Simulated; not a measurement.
```yaml
crystal:
  lattice:
    - [5.36485, 0.00000, 0.00000]
    - [-2.68243, 4.64610, 0.00000]
    - [0.00000, 0.00000, 5.64381]
  atoms:
    - { symbol: Gd, position: [0.00000, 0.00000, 0.00000] }
    - { symbol: Br, position: [0.33333, 0.66667, 0.00000] }
    - { symbol: Br, position: [0.66667, 0.33333, 0.00000] }
    - { symbol: Br, position: [0.00000, 0.00000, 0.50000] }
```

Space group P6/mmm; a structure generated by program, which may or may not match a known phase; spin-polarised.

Level of theory: DFT PBE, scalar-relativistic, plane waves, PAW.

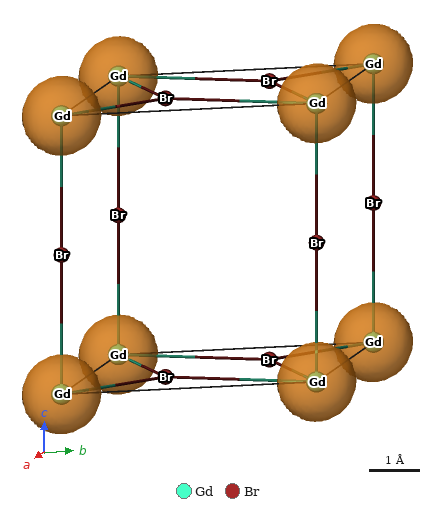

GdBr$_{3}$. Isosurface of the spin density (up minus down) at +0.5 e/Å³ (orange), seen slightly off an axis. Sticks mark near contacts.

Core electrons are frozen (PAW), and the valence fields are smoothed inside the atomic spheres.

### Where is the spin, and how is it ordered?

The largest spin moments sit on Gd: +6.9 μB in one cell of 4 atoms: parallel main moments, as the calculation's own cell holds one site of this kind. The cell of the calculation (4 atoms) carries 7.0 μB of net spin moment.

The PBE cell relaxation behind this (4 atoms in its input) needed 96 s of wall time on one thread of Arm Neoverse N1, with a peak memory of 0.5 GiB. Launch command: `dft run input.yaml --threads 1 --pin off --max-ram 2560MiB --backend cpu --events-out ev --progress --plain --runs-dir out`. The host was shared, so the time is rough. The program was a development build.
